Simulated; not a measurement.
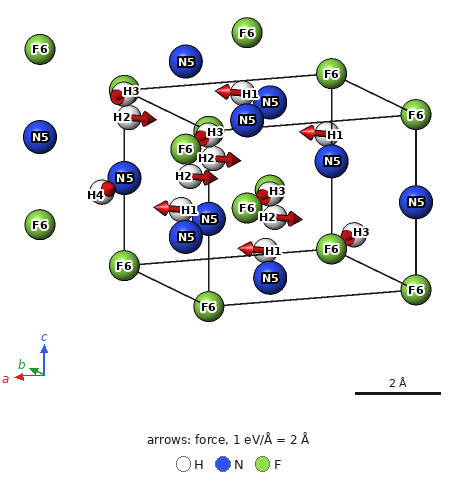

Starting geometry of solid H$_{4}$NF (built on the Ta4CoNi-97 type type) with the computed forces as red arrows. Style: ball-and-stick. Shown: the conventional cell (2 times the calculation's cell), repeated 1 × 2 × 1 with one cell outlined, from a free direction. Lengths and directions refer to the drawn axes.

The calculation used an electronic-structure code, DFT, PBEsol, plane waves, PAW. (plane-wave cutoff 420 eV; k-point mesh 6 × 6 × 6; occupations fermi dirac; smearing width 0.03 eV; no spin polarisation; cell and atoms relaxed; force threshold 0.01 eV/Å; at most 120 steps)

### What follows when this structure is relaxed?

It isn't relaxed: the largest force vector, on H atoms, is 0.36 eV/Å. The atoms end up moving mostly along the starting forces (cosine between the two patterns 1.00). The largest moves relative to the cell, 0.45 Å, are those of H1, H2, H3 and H4. H3 goes along [1 −1 0]. F and N stay in place. The volume changes by −53.1 %, with a = b 5.316 → 3.546 Å (−33.3 %), c 4.249 → 4.477 Å (+5.4 %). The space group (tolerance 0.01 Å) goes from I422 (No. 97) to I4/mmm (No. 139). After 12 accepted moves (15 points after the start) the energy has fallen by 6.410 eV per cell of the calculation. The largest force component goes from 0.26 to under 0.0001 eV/Å. Pressure: −19.91 GPa at the start and −0.04 GPa at the end. The line search rejected the trial step at point 9 of the run, counted from 0. The SCF was repeated twice at an unchanged geometry on a basis and grid sized afresh for the cell, which shifted the energy by 13.7 meV per cell of the calculation at most.

Timing: the PBEsol relaxation behind this (6 atoms in its input) took 12 s on 2 threads of AMD EPYC 7R13 (Zen 3), with a peak memory of 0.56 GiB. The command was `dft run input.yaml --threads 2 --pin off --max-ram 20275MiB --backend cpu --events-out ev --progress --plain --runs-dir out`. The host was shared with other jobs. The program was a development build.
